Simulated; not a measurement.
This input was run:

```
crystal:
  lattice:
    - [2.336011, 4.046085, 0.0]
    - [-2.336011, 4.046085, 0.0]
    - [0.0, 0.0, 6.571449]
  atoms:
    - { symbol: Sb, position: [0.3333, 0.3334, 0.25] }
    - { symbol: Sb, position: [0.6666, 0.6667, 0.75] }
    - { symbol: La, position: [0.0, 0.0, 0.0] }
    - { symbol: La, position: [0.0, 0.0, 0.5] }
  symmetry: { tolerance: 0.0003 }
kpoints:
  mp_grid: { grid: [8, 8, 5], shift: [0, 0, 0] }
  band_path:
    path:
      - [0.0, 0.0, 0.0]
      - [0.49999993, -2.9e-07, 0.0]
      - [0.66666637, 0.33333289, 0.0]
      - [0.0, 0.0, 0.0]
      - [0.0, 0.0, 0.5]
      - [0.49999993, -2.9e-07, 0.5]
      - [0.66666637, 0.33333289, 0.5]
      - [0.0, 0.0, 0.5]
      - [0.49999993, -2.9e-07, 0.5]
      - [0.49999993, -2.9e-07, 0.0]
      - [0.66666637, 0.33333289, 0.5]
    npoints: 6
magnetization:
  spin_polarized: false
scf:
  occupations: { method: fermi_dirac }
  lower_state_search: "off"
  max_iter: 200
hamiltonian:
  pseudopotentials: { kind: paw }
  xc: pbe
basis:
  ecutwfc: 420
  fft_grid_basis: typed
output:
  forces: true
  stress: true
  eigenvalues: true
  bader: true
  populations: true
  elf: true
  write_potential: true
  volumetric_format: npy
  dos:
    e_range: [-12, 8]
    de: 0.05
    projected: { site_lists: { La: [La], Sb: [Sb] } }
checkpoint:
  read: saved_state
```

Predict the main features of the band structure. The path is Γ–M–K–Γ–A–L–H–A–L–M–H.

A metal: bands cross the Fermi level along this path. The last band that the electron count would fill rises to 0.33 eV above the Fermi level at K, leaving holes there, and the next band dips to 0.37 eV below it between Γ and M, holding electrons: an overlap of 0.69 eV. At A the nearest levels lie 1.34 eV below and 1.56 eV above the Fermi level.

The structure was built from a prototype or by substitution, so it need not be a known phase. The cell is at 10 GPa in this functional.

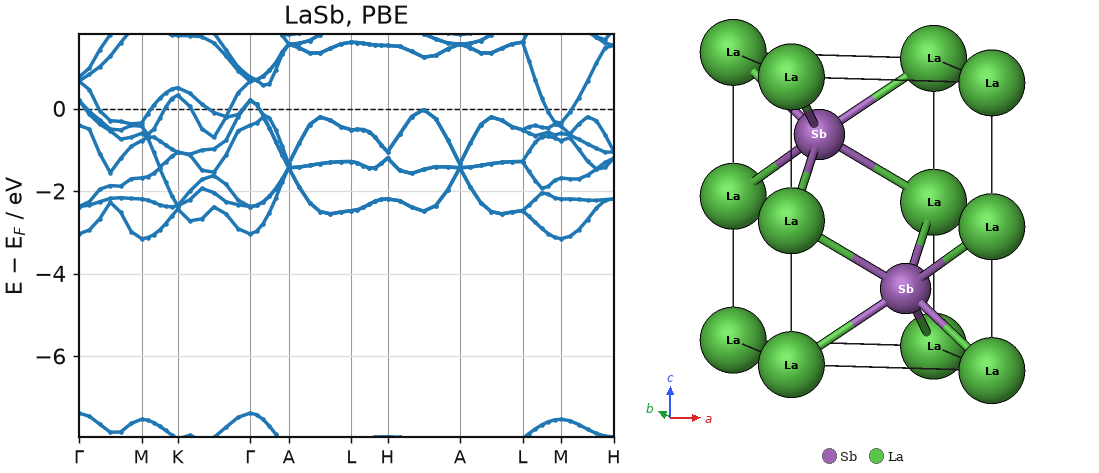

Band structure, beside the structure. Energies are counted from the Fermi level. The path runs straight from each named point to the next. The path has few k points, so lines between them are rough.

Figure made from data computed with an electronic-structure code.

The run behind this (4 atoms in its input) needed 34 s of wall time on one thread (processor not recorded). The program was a development build.
